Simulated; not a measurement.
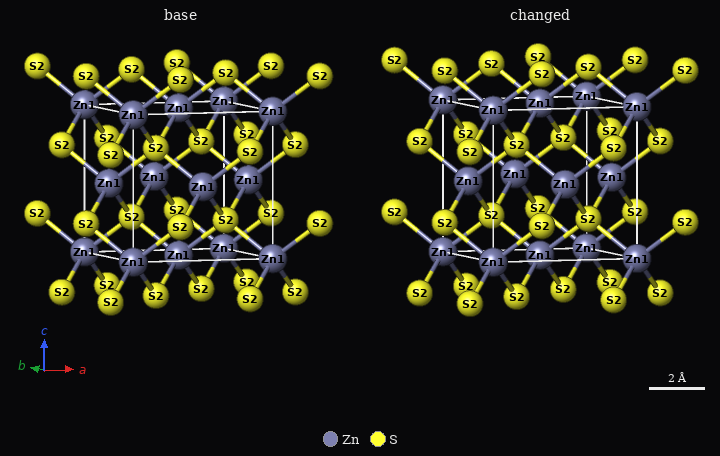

Left: crystalline ZnS (built on the zincblende type) at its r2SCAN-relaxed geometry. Right: the same structure after one change, at the same scale. A ball-and-stick model of the conventional cell (4 times the calculation's cell), seen from a free direction. Lengths and directions refer to the drawn axes.

Computed with DFT, r2SCAN, plane waves, PAW. Settings: plane-wave cutoff 500 eV; k-point mesh 8 × 8 × 8; occupations fixed; no spin polarisation.

Which change leads from the left to the right?

Answer. All lengths are scaled by +3.0 % (volume +9.3 %). The atoms were relaxed with r2SCAN under that strain, and this is a single point on that geometry.

How do the computed properties respond?

Answer. The energy rises by 34.8 meV per atom. The pressure goes from 0.0 to −5.7 GPa. All forces vanish by symmetry. Some distances before and after: S–Zn 2.333 → 2.403 Å. The space group stays F-43m (No. 216).

Of two timed runs behind this (r2SCAN single point; inputs of 2 atoms), the shorter needed 3.1 s of wall time and the longer 3.3 s, on 4 threads of Intel Xeon at 2.5 GHz (Skylake/Cascade Lake). The hosts were shared with other jobs. The program was a development build.
